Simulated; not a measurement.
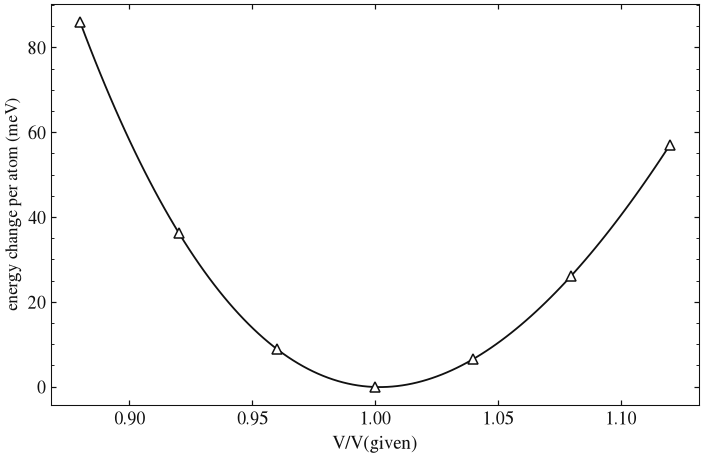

The picture above shows the energy change per atom against V/V(given) for Zr, space group Pm-3m (No. 221).

Structure:
```
CELL_PARAMETERS angstrom
2.94189 0.00000 0.00000
0.00000 2.94189 0.00000
0.00000 0.00000 2.94189
ATOMIC_POSITIONS crystal
Zr 0.00000 0.00000 0.00000
```

Computed with an electronic-structure code: plane-wave DFT, scalar-relativistic PAW made under PBE with cores redone for the functional, no dispersion; the given relaxed cell is scaled uniformly, energy at zero smearing counts from the unscaled cell, pressure at the given Fermi-Dirac smearing is positive in compression. Level: RPBE, no spin polarisation.

- wave cutoff: 420 eV
- smearing width: 0.1 eV
- k mesh: 12×12×12

V(given) is 25.46 Å³/atom.

From this curve and the settings, what does the calculation give for the pressure at the same points?

The pressure falls from 10.21 GPa at V/V(given) 0.88 to −5.57 GPa at 1.12, and changes sign near 1.01.

```json
{"V/V(given)": "0.88", "pressure (GPa)": "10.21"}
{"V/V(given)": "0.92", "pressure (GPa)": "6.29"}
{"V/V(given)": "0.96", "pressure (GPa)": "3.04"}
{"V/V(given)": "1.00", "pressure (GPa)": "0.32"}
{"V/V(given)": "1.04", "pressure (GPa)": "-1.97"}
{"V/V(given)": "1.08", "pressure (GPa)": "-3.92"}
{"V/V(given)": "1.12", "pressure (GPa)": "-5.57"}
```

Time and hardware: 7 timed runs behind this (RPBE equation of state) took 0.72 to 1.2 s of wall time each (median 0.96 s), on 2 threads (processor not recorded). The program was a development build.
